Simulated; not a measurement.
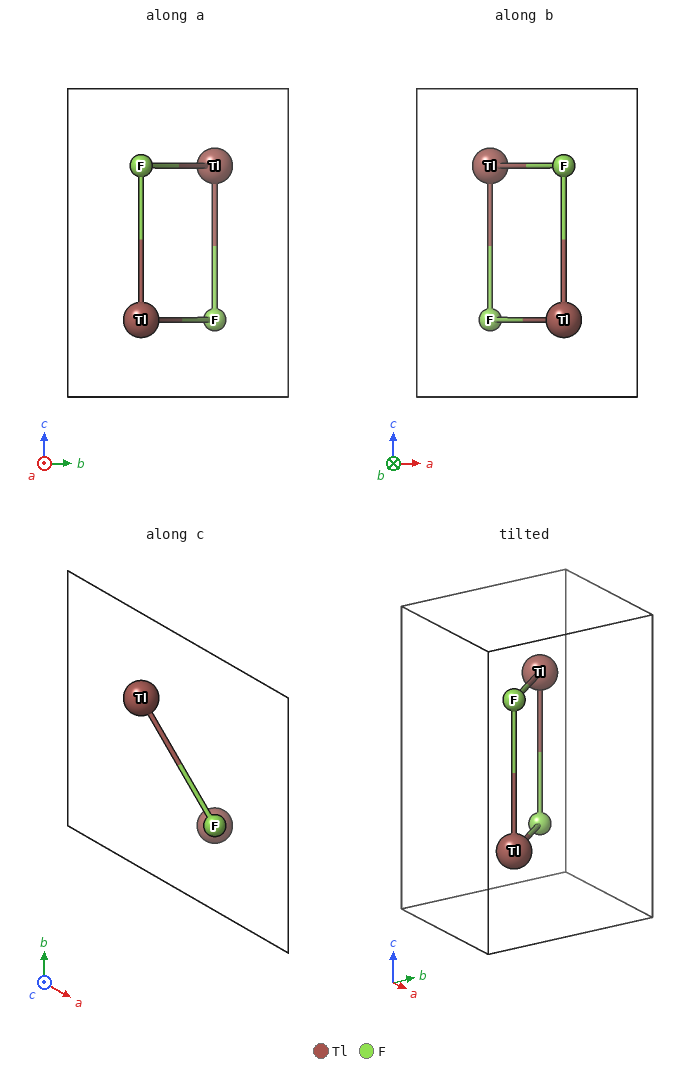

This ball-and-stick model is shown along the a axis, along the b axis, along the c axis and slightly off an axis. The parallelepiped is the unit cell.

Lattice parameters: a = 4.616 Å, b = 4.616 Å, c = 5.579 Å, α = 90.00°, β = 90.00°, γ = 120.00°. Put a along x and b in the xy plane.

Set out the cell and atoms as a POSCAR file.

```
Tl F
1.0
     4.616    0.000    0.000
    -2.308    3.998    0.000
     0.000    0.000    5.579
Tl F
2 2
Direct
  0.3333 0.6667 0.7500
  0.6667 0.3333 0.2500
  0.3333 0.6667 0.2504
  0.6667 0.3333 0.7504
```

The structure comes from a structure type filled with these elements by a generator (whether the compound takes this form wasn't checked). Earlier steps of the study may have refined or changed the cell and positions. The program was used for an electronic-structure calculation on it.

Timing: the r2SCAN single point behind this (4 atoms in its input) took 7.7 s (wall time) on 4 threads of Arm Neoverse N1, with a peak memory of 0.56 GiB. The host was shared with other jobs. The program was a development build.
